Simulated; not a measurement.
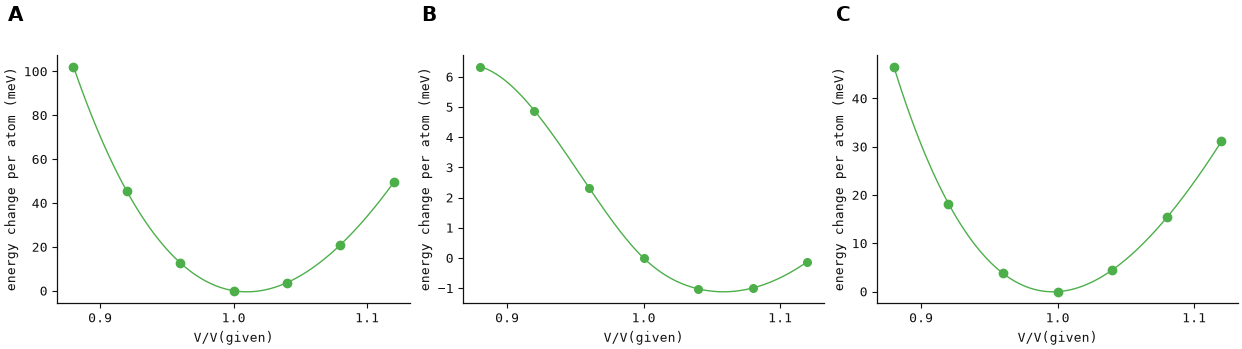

Each panel shows the energy change per atom against V/V(given) for one of these solids: Hg, Fd-3m (No. 227), 53.4 Å³/atom; Sb, Pm-3m (No. 221), 30.0 Å³/atom; Tl, Fm-3m (No. 225), 31.3 Å³/atom.

Method: plane-wave DFT, scalar-relativistic PAW made under PBE with cores redone for the functional, no dispersion; the given relaxed cell is scaled uniformly, energy at zero smearing counts from the unscaled cell, pressure at the given Fermi-Dirac smearing is positive in compression. Level: PBE, no spin polarisation.

**Match the panels to the solids.**

A is Sb (energy change per atom from 0 meV to 102 meV, V0 30.26 Å³/atom, B0 52.7 GPa); B is Hg (energy change per atom from −1.02 meV to 6.34 meV); C is Tl (energy change per atom from 0.00 meV to 46.61 meV, V0 31.15 Å³/atom, B0 26.9 GPa).

Timing: 21 timed runs behind this (PBE equation of state) needed 1.4 to 8.6 s of wall time each (median 2.7 s), on one thread of Intel Xeon Platinum 8259CL (Skylake/Cascade Lake). The hosts were shared with other jobs. The program was a development build.
